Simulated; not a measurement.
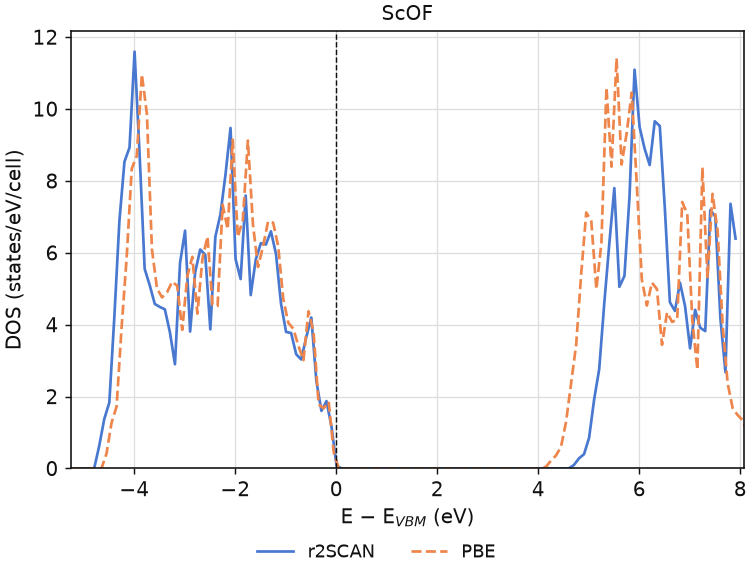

Total densities of states of ScOF, space group Cmme (No. 67), 6 atoms in the cell, by two methods on the same cell. Each is counted from its own valence-band top.

What changes from one method to the other?

r2SCAN gives a gap of 4.61 eV and PBE gives a gap of 4.10 eV.

Settings. r2SCAN: DFT r2SCAN, scalar-relativistic, plane waves, PAW, no spin polarisation, 6×6×6 k mesh, 500 eV cutoff, Gaussian smearing of 0.02 eV. PBE: DFT PBE, scalar-relativistic, plane waves, PAW, no spin polarisation, 6×6×6 k mesh, 420 eV cutoff, Gaussian smearing of 0.02 eV.

The structure is an invented one, so it need not be a known or stable phase.

Timing: of two timed runs behind this (inputs of 6 atoms), the shorter took 15 s of wall time and the longer 22 s, on 4 threads of AMD EPYC 7R43 (Zen 3). The hosts were shared with other jobs. The program was a development build.
